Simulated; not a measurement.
Band-structure calculation of SnSe

System: SnSe (Fm-3m, 2 atoms in the cell).
Method: DFT, PBEsol, PAW with the program's default frozen-core files, scalar-relativistic, no spin polarisation.

Its volume is 0.55 times that of the source entry. It belongs to a series of runs on one base structure; here: volume scaled by 0.55, PAW files. Figures and captions count atoms from 1; the log counts them from 0 in places.

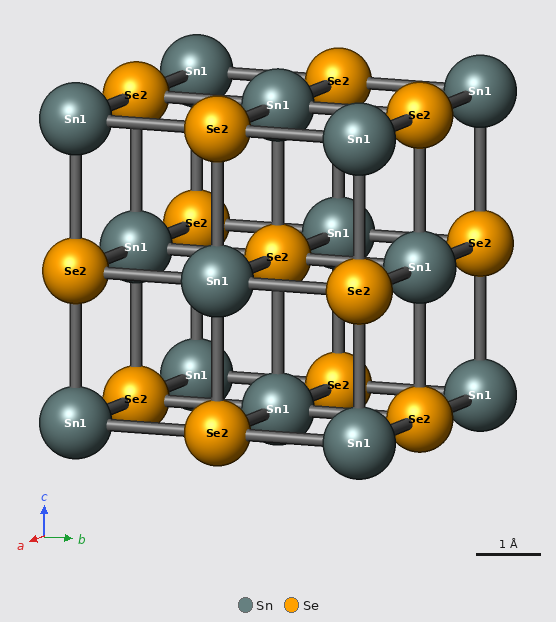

Fig. 1: The structure (ball-and-stick view of the cell 4 times as large as that of the calculation, set on its symmetry axes, seen slightly off an axis; atoms are numbered from 1 in the order of the input). Near neighbours in the crystal (not all of them lie inside the picture): Sn has 6 Se at 2.44 Å; Se has 6 Sn at 2.44 Å.

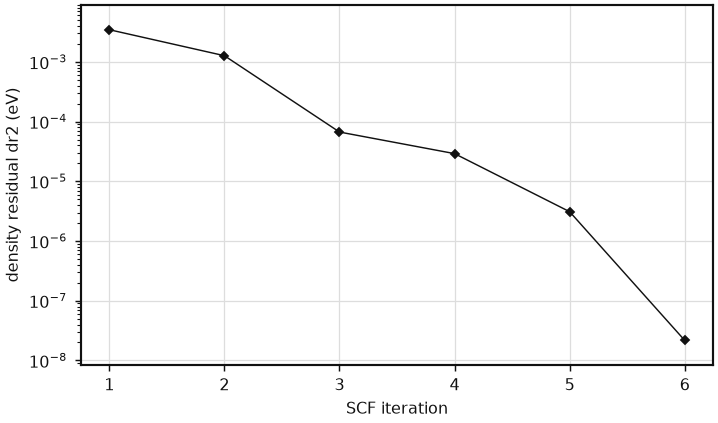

Fig. 2: Convergence of the self-consistent field: density residual dr2 against the SCF iteration. The residual falls at every step.

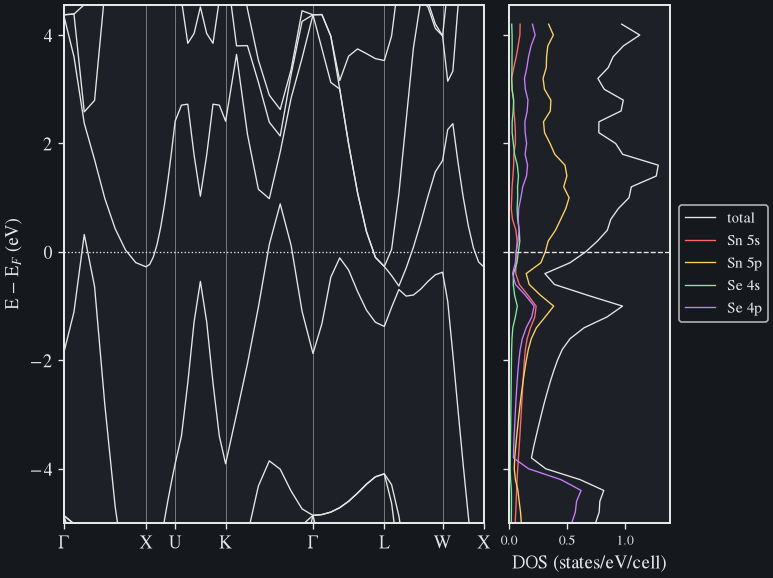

Fig. 3: Band structure along Γ–X–U–K–Γ–L–W–X and density of states (projected on Löwdin-orthogonalised atomic shells), with energies from the Fermi level. Bands cross the Fermi level: a metal at this level of theory.

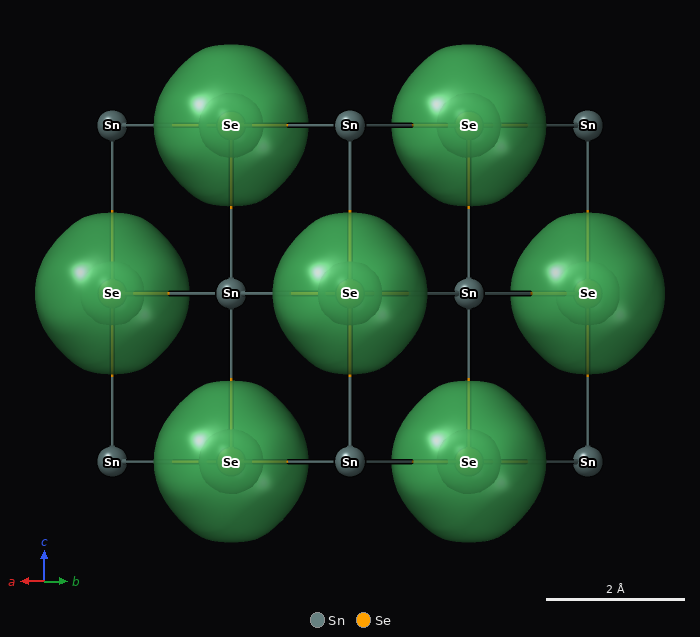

Fig. 4: Isosurface of the ELF at 0.55 (green), seen along [110]. Only the valence region is drawn (cores and ρ < 0.01 e/Å³ removed). Sticks mark near contacts. The outline is the cell set on symmetry axes. Values along some short contacts: Sn–Se (2.44 Å): the ELF is about 0.50 at the midpoint. In a PAW calculation such maps are meaningful between the atoms, not at the nuclei.

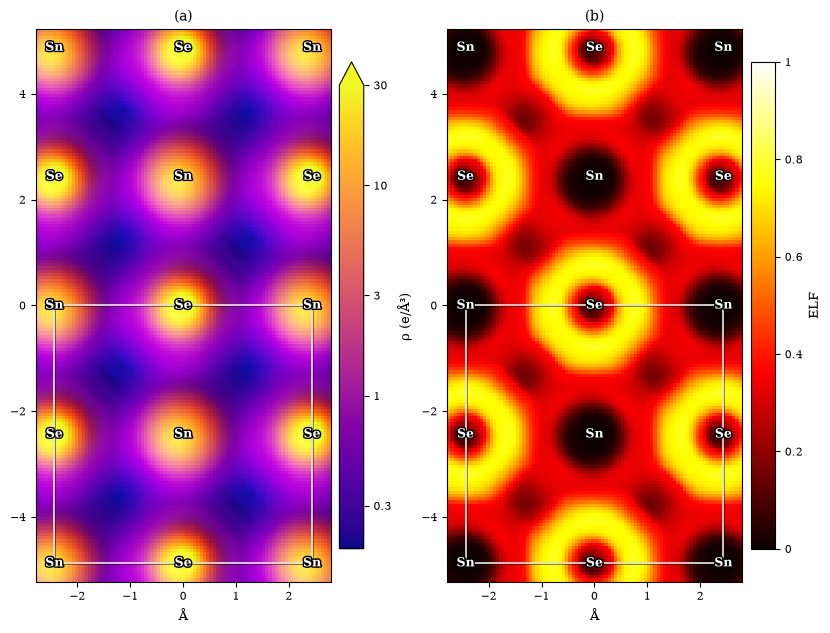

Fig. 5: (a) valence electron density; (b) ELF on the (001) plane of the conventional cell. The section cuts through Sn and Se sites. Sn–Se (2.44 Å): ρ is about 0.59 e/Å³ halfway; the ELF is about 0.50 at the midpoint. Away from the nuclei the density in this plane falls to 0.19 e/Å³ at its lowest.

The input and output of the run follow.

## The input
```yaml
crystal:
  lattice:
    - [0.0, 2.4371589621, 2.4371589621]
    - [2.4371589621, 0.0, 2.4371589621]
    - [2.4371589621, 2.4371589621, 0.0]
  atoms:
    - { symbol: Sn, position: [0.0, 0.0, 0.0] }
    - { symbol: Se, position: [0.5, 0.5, 0.5] }
kpoints:
  mp_grid: { grid: [14, 14, 14] }
  band_path:
    path:
      - [0.0, 0.0, 0.0]
      - [0.5, 0.0, 0.5]
      - [0.625, 0.25, 0.625]
      - [0.375, 0.375, 0.75]
      - [0.0, 0.0, 0.0]
      - [0.5, 0.5, 0.5]
      - [0.5, 0.25, 0.75]
      - [0.5, 0.0, 0.5]
    npoints: 8
scf:
  occupations: { method: fermi_dirac, width: 0.08 }
hamiltonian:
  xc: pbesol
  pseudopotentials: { kind: paw }
output:
  forces: true
  stress: true
  eigenvalues: true
  populations: true
  dos: { projected: true, de: 0.2, e_range: [-14, 8] }
  write_density: true
  write_potential: true
  elf: true
  volumetric_format: npy
```

Launched with:
```bash
dft run input.yaml --threads 1 --pin off --max-ram 2048MiB --backend cpu --events-out ev --progress --plain --runs-dir out
```

## The program's output
```
Engine: dft, x86_64-unknown-linux-gnu
Pseudopotentials: kind: paw
Pseudopotential: Sn, paw, valence charge 14, recommended cutoff 420 eV (normal), Sn.paw
Pseudopotential: Se, paw, valence charge 16, recommended cutoff 420 eV (normal), Se.paw
Functional definition: PBEsol
  exchange = pbesol_x
  correlation = pbesol_c
Crystal: 2 atoms, lattice volume = 28.952 Å³
Basis set: ecut = 420 eV, 537 PW (Γ), exchange–correlation on 48×48×48 points (8 copies of the dense FFT grid, shifted against one another)
Bands: 19, of which v1, the nominal top of the filled ones, is band 15 counted from 1 (14 counted from 0)
Symmetry: 48 space group operations
Space group: Fm-3m (ITA 225), of the structure as read, at distance tolerance 3.1e-5 Å
k-points: 104 of 2744
Non-local potential: Sn, projectors of the file, l = 0: 2, l = 1: 2, l = 2: 2, l = 3: 2
Non-local potential: Se, projectors of the file, l = 0: 2, l = 1: 2, l = 2: 3, l = 3: 1
PAW form: soft (Blöchl's): semilocal exchange-correlation on the pseudo side does not see the compensation charge
PAW frozen core: Sn, regenerated for the run's functional, and the local potential with it (the file was generated under x = pbe(κ = 0.804, μ = 0.2195149727645171), c = pbe(β = 0.06672455060314922))
PAW frozen core: Se, regenerated for the run's functional, and the local potential with it (the file was generated under x = pbe(κ = 0.804, μ = 0.2195149727645171), c = pbe(β = 0.06672455060314922))
PAW one-centre angular grid: Sn, 590 points (default); XC on 64 Gauss nodes
PAW one-centre angular grid: Se, 590 points (default); XC on 64 Gauss nodes
Initial density: superposition of atomic densities (neutral atoms: chi_scale 0, normalization atom), corrected by the library's trained network
Initial wavefunctions: pseudopotential atomic-orbital guess
Functional: x = pbesol(κ = 0.804, μ = 0.12345679012345678), c = pbesol(β = 0.046)
SCF iter   1: F=—  HF=-11369.635250 eV  |F-HF|=—  |Δ(HF+E_count)|=         —  Δρ=5.26e-3  dr2=3.46e-3  ethr=1.77e-3  ⟨swp⟩=5.5  Hψ=9974  notcnv=0
preconditioner: auto → Kerker (q_TF=auto, 2.745 Å⁻¹)  [metal: Δε(μ)=0.013 eV  Ē_g=20.449 eV  σ=0.080 eV  W_gap=0.04  n_scr=14 (ndim 8)  ℏωp=30.9 eV  f_vac=0.000  D(μ)=0.60/eV (n_scr^D=0)]
SCF iter   2: F=—  HF=-11369.634167 eV  |F-HF|=—  |Δ(HF+E_count)|=   1.08e-3  Δρ=3.04e-3  dr2=1.27e-3  ethr=1.15e-5  ⟨swp⟩=1.8  Hψ=3557  notcnv=0
SCF iter   3: F=—  HF=-11369.634020 eV  |F-HF|=—  |Δ(HF+E_count)|=   1.47e-4  Δρ=4.91e-4  dr2=6.69e-5  ethr=4.22e-6  ⟨swp⟩=2.0  Hψ=3637  notcnv=0
SCF iter   4: F=—  HF=-11369.633958 eV  |F-HF|=—  |Δ(HF+E_count)|=   6.19e-5  Δρ=3.08e-4  dr2=2.91e-5  ethr=2.23e-7  ⟨swp⟩=2.0  Hψ=3521  notcnv=0
SCF iter   5: F=—  HF=-11369.633958 eV  |F-HF|=—  |Δ(HF+E_count)|=   4.95e-8  Δρ=9.45e-5  dr2=3.10e-6  ethr=9.68e-8  ⟨swp⟩=1.5  Hψ=2755  notcnv=0
SCF iter   6: F=-11369.633957 eV  HF=-11369.633957 eV  |F-HF|=5.85e-8  |Δ(HF+E_count)|=   1.06e-6  Δρ=1.17e-5  dr2=2.17e-8  ethr=3.33e-10  ⟨swp⟩=7.0  Hψ=13510  notcnv=0
SCF 1 converged in 6 iterations: F = -11369.633957 eV  dr2 = 2.17e-8
  greatest PAW one-centre occupation: 1.000 electrons in one spin orbital (limit 2), on the Se atom at site 1 (counted from 0), in its partial waves of l = 2
NSCF: frozen V_eff on 57 k-points
SCF converged after 6 iterations
Free energy (F): -11369.633957 eV
Harris-Foulkes:  -11369.633957 eV  (|F-HF|=5.85e-8)
Internal energy: -11369.620964 eV  (E = F + TS)
E sigma→0 (E₀):  -11369.627460 eV
Entropy (-TS):   -0.012993 eV (-6.497 meV/atom)
Fermi energy:    22.016919 eV
--- Per-component energies (eV) ---
  E_band       = -164.228573
  E_kinetic    = 332.559490
  E_local      = -2216.223228  (includes V_loc(G=0)·N_el)
  E_nonlocal   = -620.892938
  E_hartree    = 1343.384122
  E_xc         = -494.942598
  E_vxc        = -211.001361  (∫ρ·V_xc dr)
  E_paw        = -5932.615240  (= ΣΔE_a)
  E_vpaw       = -135.438063  (= ΣTr[D̂ρ^β])
  E_aug_tail   = -0.000605  (compensation charges beyond the density's cutoff)
  E_ewald      = -3782.183257
  E_core_change = 1.293290  (= ΣΔE_core)
  E_smearing   = -0.012993  (= −TS)
  E_closure    = 0.000000  (closes the sum)
  Σ components = -11369.633957   (vs F -11369.633957, Δ=0.00e0)
--- Forces (eV/Å), atoms counted from 1 ---
  atom   1  Sn    -0.00000000     0.00000000    -0.00000000
  atom   2  Se     0.00000000     0.00000000     0.00000000
  max |Σ_I F_I| component: 4.88e-30 eV/Å
--- Stress (GPa, compression-positive) ---
      119.746694       0.000000       0.000000
        0.000000     119.746694       0.000000
       -0.000000      -0.000000     119.746694
  P = ⅓ Tr σ = 119.7467 GPa (1197.467 kbar)
--- Band table (eV; the first three rows and the last of 104) ---
  k-point 0: bands = ["-28.3361", "-28.3361", "-28.3196", "-28.3196", "-28.3196", "-1.1716", "-1.1716", "-1.1181", "-1.1181", "-1.1181", "1.2494", "17.1573", "17.1573", "17.1573", "20.1434", "26.3907", "26.3907", "26.3907", "27.6765"]
  k-point 1: bands = ["-28.3360", "-28.3360", "-28.3196", "-28.3195", "-28.3195", "-1.1771", "-1.1771", "-1.1189", "-1.1128", "-1.1128", "1.3383", "16.3246", "17.1765", "17.1765", "20.8199", "25.6517", "26.3825", "26.3825", "27.7771"]
  k-point 2: bands = ["-28.3357", "-28.3357", "-28.3194", "-28.3192", "-28.3192", "-1.1949", "-1.1949", "-1.1219", "-1.0954", "-1.0954", "1.6034", "14.7668", "17.2376", "17.2376", "21.7260", "25.0746", "25.7448", "25.7448", "27.5307"]
  k-point 103: bands = ["-28.3361", "-28.3339", "-28.3188", "-28.3176", "-28.3156", "-1.6283", "-1.1951", "-1.1136", "-1.0473", "-0.9180", "6.2105", "11.3813", "11.4425", "12.1662", "20.9769", "24.4122", "25.0493", "27.0130", "32.6882"]
--- Löwdin populations: 2 sites ---
  site symbol       q [e]
     0     Sn     13.8634
     1     Se     15.9485
  spilling = 0.006270 (of n_electrons = 30.000000)
```

## File dos.tsv
```
# E-E_F[eV]	g_bin_mean(E)[states/eV]	N(E)
# format = dft-dos/2
# fermi_ev = 22.016919
# fermi_mp_grid = 14 14 14
# fermi_mp_shift = 0 0 0
# tetrahedron_fermi_ev = 22.077837
# g_bin_mean(E): the states in a bin one row spacing wide, centred on E, divided by that spacing. States that the method places at a single energy (under output.dos.method: tetrahedron, those of a tetrahedron whose four corners have one energy) are counted whole in the row whose bin holds that energy (on the edge of two bins, in the lower row). The sum of g_bin_mean over a run of rows, times the row spacing, is the number of states from half a spacing under the first of them to half a spacing over the last (a plain sum, not the trapezoid rule).
-14.000000	0.000000e0	2.200000e1
-13.800000	0.000000e0	2.200000e1
-13.600000	5.858434e-4	2.200000e1
-13.400000	9.274633e-2	2.200424e1
-13.200000	1.958397e-1	2.203698e1
-13.000000	2.814372e-1	2.208377e1
-12.800000	3.329182e-1	2.214622e1
-12.600000	3.907373e-1	2.221823e1
-12.400000	4.587869e-1	2.230286e1
-12.200000	5.329444e-1	2.240181e1
-12.000000	6.510616e-1	2.251900e1
-11.800000	8.068237e-1	2.266857e1
-11.600000	8.322234e-1	2.282664e1
-11.400000	1.077065e0	2.302033e1
-11.200000	8.140803e-1	2.323152e1
-11.000000	4.754539e-1	2.334480e1
-10.800000	3.883079e-1	2.342757e1
-10.600000	4.048907e-1	2.350566e1
-10.400000	4.908986e-1	2.359385e1
-10.200000	5.396347e-1	2.370023e1
-10.000000	5.370353e-1	2.380648e1
-9.800000	5.667636e-1	2.391673e1
-9.600000	5.843814e-1	2.403272e1
-9.400000	5.719979e-1	2.414804e1
-9.200000	5.943601e-1	2.426376e1
-9.000000	6.597436e-1	2.438687e1
-8.800000	6.640139e-1	2.452312e1
-8.600000	6.572864e-1	2.465399e1
-8.400000	6.988170e-1	2.478900e1
-8.200000	7.806985e-1	2.493735e1
-8.000000	8.827169e-1	2.510037e1
-7.800000	8.850160e-1	2.528176e1
-7.600000	8.782450e-1	2.545951e1
-7.400000	8.318932e-1	2.562961e1
-7.200000	7.986708e-1	2.579238e1
-7.000000	8.016553e-1	2.595106e1
-6.800000	8.032329e-1	2.611276e1
-6.600000	7.785010e-1	2.627080e1
-6.400000	7.646791e-1	2.642529e1
-6.200000	7.698542e-1	2.657786e1
-6.000000	7.679910e-1	2.673229e1
-5.800000	7.674360e-1	2.688547e1
-5.600000	7.601582e-1	2.703834e1
-5.400000	7.491558e-1	2.718961e1
-5.200000	7.523103e-1	2.733924e1
-5.000000	7.464672e-1	2.748809e1
-4.800000	7.779201e-1	2.764325e1
-4.600000	7.833949e-1	2.779582e1
-4.400000	8.174212e-1	2.796035e1
-4.200000	6.135763e-1	2.810873e1
-4.000000	3.184750e-1	2.820105e1
-3.800000	1.953802e-1	2.824535e1
-3.600000	2.135556e-1	2.828597e1
-3.400000	2.352815e-1	2.833082e1
-3.200000	2.576932e-1	2.838011e1
-3.000000	2.802639e-1	2.843391e1
-2.800000	3.037187e-1	2.849225e1
-2.600000	3.290098e-1	2.855549e1
-2.400000	3.560680e-1	2.862394e1
-2.200000	3.857813e-1	2.869805e1
-2.000000	4.187791e-1	2.877842e1
-1.800000	4.602583e-1	2.886589e1
-1.600000	5.277282e-1	2.896379e1
-1.400000	6.472876e-1	2.907964e1
-1.200000	8.445520e-1	2.922744e1
-1.000000	9.786784e-1	2.941437e1
-0.800000	6.793859e-1	2.959711e1
-0.600000	3.927611e-1	2.969079e1
-0.400000	3.110745e-1	2.975837e1
-0.200000	5.266182e-1	2.983799e1
0.000000	6.612148e-1	2.995874e1
0.200000	7.630800e-1	3.009893e1
0.400000	8.476942e-1	3.026336e1
0.600000	8.773718e-1	3.043587e1
0.800000	9.427987e-1	3.061660e1
1.000000	1.034565e0	3.081498e1
1.200000	1.054022e0	3.102382e1
1.400000	1.268795e0	3.124815e1
1.600000	1.285874e0	3.152166e1
1.800000	9.799123e-1	3.174496e1
2.000000	9.195501e-1	3.192953e1
2.200000	7.746704e-1	3.210211e1
2.400000	7.753315e-1	3.225152e1
2.600000	9.661507e-1	3.242350e1
2.800000	9.852750e-1	3.262357e1
3.000000	8.214610e-1	3.280797e1
3.200000	7.666742e-1	3.296174e1
3.400000	8.558253e-1	3.312402e1
3.600000	8.979266e-1	3.330123e1
3.800000	9.859244e-1	3.348144e1
4.000000	1.127046e0	3.370023e1
4.200000	9.718692e-1	3.391496e1
4.400000	8.326376e-1	3.409790e1
4.600000	7.447055e-1	3.424758e1
4.800000	8.144780e-1	3.440351e1
5.000000	9.240329e-1	3.457431e1
5.200000	1.073381e0	3.477533e1
5.400000	1.255890e0	3.500482e1
5.600000	1.360340e0	3.528020e1
5.800000	1.107173e0	3.552388e1
6.000000	7.516122e-1	3.570745e1
6.200000	7.156062e-1	3.585343e1
6.400000	6.717148e-1	3.599350e1
6.600000	6.127626e-1	3.611969e1
6.800000	5.992764e-1	3.624029e1
7.000000	5.901566e-1	3.635954e1
7.200000	6.038018e-1	3.647774e1
7.400000	6.428080e-1	3.660126e1
7.600000	7.677706e-1	3.674245e1
7.800000	1.064970e0	3.691295e1
8.000000	7.590321e-1	3.711241e1
```

## File populations.tsv
```
# site	symbol	l	j	q
# orbitals = lowdin
# n_electrons = 30.000000
# spilling = 0.006270
0	Sn	0_5S	-	1.523261
0	Sn	1_5P	-	2.352807
0	Sn	2_4D	-	9.987344
1	Se	0_4S	-	1.664407
1	Se	1_4P	-	4.285106
1	Se	2_3D	-	9.998991
```

## File v_z.tsv
```
# z_ang	v_es[eV]	v_tot[eV]
# format = dft-planar-average/11
# xc	pbesol
# density_cutoff_ev	1680
# datasets	Sn=:simpson_from_first_knot:soft:shift=-491537	Se=:simpson_from_first_knot:soft:shift=-935943
# lattice	0.000000000	2.437158962	2.437158962
# lattice	2.437158962	0.000000000	2.437158962
# lattice	2.437158962	2.437158962	0.000000000
# sites	2
# site	50	0.000000000	0.000000000	0.000000000
# site	34	2.437158962	2.437158962	2.437158962
0.000000	1.728712e1	2.682324e0
0.143611	1.696887e1	2.473177e0
0.287222	1.609743e1	1.902902e0
0.430833	1.487580e1	1.108971e0
0.574444	1.346990e1	1.673405e-1
0.718055	1.215294e1	-7.369754e-1
0.861666	1.138845e1	-1.204395e0
1.005277	1.142550e1	-1.035363e0
1.148888	1.204152e1	-4.558303e-1
1.292499	1.275444e1	1.225438e-1
1.436110	1.323573e1	4.545082e-1
1.579721	1.347908e1	5.851623e-1
1.723332	1.355857e1	6.221456e-1
1.866943	1.347908e1	5.851623e-1
2.010554	1.323573e1	4.545082e-1
2.154165	1.275444e1	1.225438e-1
2.297776	1.204152e1	-4.558303e-1
2.441386	1.142550e1	-1.035363e0
2.584997	1.138845e1	-1.204395e0
2.728608	1.215294e1	-7.369754e-1
2.872219	1.346990e1	1.673405e-1
3.015830	1.487580e1	1.108971e0
3.159441	1.609743e1	1.902902e0
3.303052	1.696887e1	2.473177e0
```

## Results in brief

```json
{"quantity": "outcome", "value": "converged"}
{"quantity": "space group (tolerance 0.01 Å)", "value": "Fm-3m (225)"}
{"quantity": "electrons treated", "value": "30"}
{"quantity": "free energy", "value": "−11369.6340 eV"}
{"quantity": "Fermi energy", "value": "22.017 eV"}
{"quantity": "pressure", "value": "119.75 GPa"}
{"quantity": "electronic character", "value": "metal"}
{"quantity": "largest force (length of the vector)", "value": "under 0.001 eV/Å"}
{"quantity": "hardware", "value": "1 thread of Intel Xeon @ 2.50GHz (Skylake/Cascade Lake), 32 GiB of memory available, shared host"}
{"quantity": "wall time", "value": "5.7 s"}
{"quantity": "peak memory", "value": "0.39 GiB"}
```

The cell is under a pressure of 120 GPa at this level, so it is not at its volume of zero pressure.
